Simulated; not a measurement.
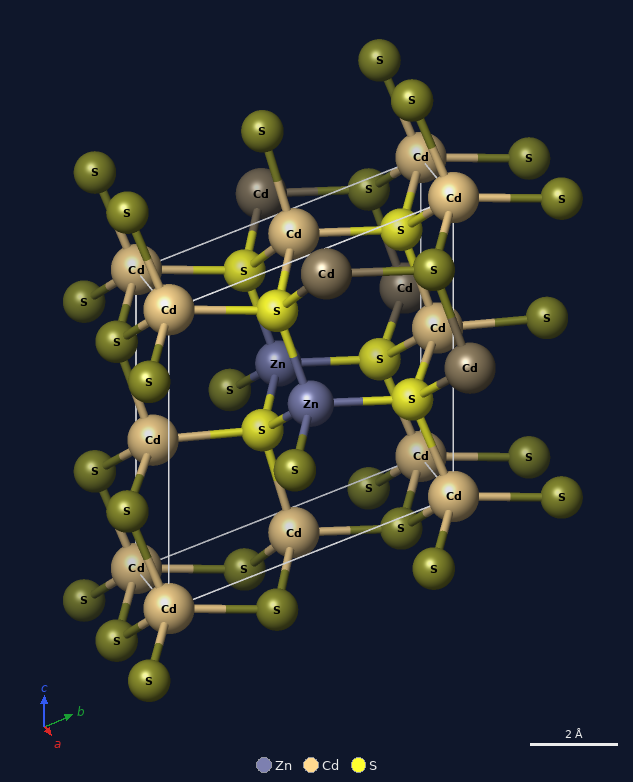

Ball-and-stick drawing of the structure, looking slightly off an axis. Lines trace the edges of the simulation cell. Neighbours across the faces are drawn wherever a bond reaches them, in fainter colours.

```yaml
crystal:
  lattice:
    - [4.09631, 0.00000, 0.00000]
    - [0.00000, 4.10908, 5.81543]
    - [0.00000, -4.10908, 5.81543]
  atoms:
    - { symbol: Zn, position: [0.00000, 0.50010, 0.50010] }
    - { symbol: Cd, position: [0.00000, 0.00154, 0.00154] }
    - { symbol: Cd, position: [0.50000, 0.49756, 0.00247] }
    - { symbol: Cd, position: [0.50000, 0.00247, 0.49756] }
    - { symbol: S, position: [0.50000, 0.38690, 0.38690] }
    - { symbol: S, position: [0.00000, 0.85562, 0.38109] }
    - { symbol: S, position: [0.00000, 0.38109, 0.85562] }
    - { symbol: S, position: [0.50000, 0.87472, 0.87472] }
```

All computed values are from DFT PBE, scalar-relativistic, plane waves, PAW. Settings: wavefunction cutoff 420 eV, an 8×4×4 sampling of the Brillouin zone, Gaussian smearing of 0.02 eV, no spin polarisation.

> How are the electrons shared out in a Bader analysis?

Zn +0.90 e; Cd +0.85 e; S -0.86 e.

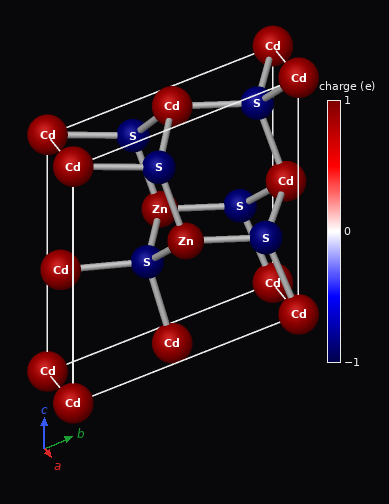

The atoms coloured by those charges.

Starting structure: a structure type filled with these elements by a generator (whether the compound takes this form wasn't checked). Earlier steps of the study may have refined or changed the cell and positions. An electronic-structure calculation with the program was run on it.

The PBE single point behind this (8 atoms in its input) took 4.2 min of wall time on one thread of Intel Xeon Platinum 8488C (Sapphire Rapids), with a peak memory of 1.3 GiB. Command: `dft run input.yaml --threads 1 --pin off --max-ram 2560MiB --backend cpu --events-out ev --progress --plain --runs-dir out`. The host was shared, so the time is rough. The program was a development build.
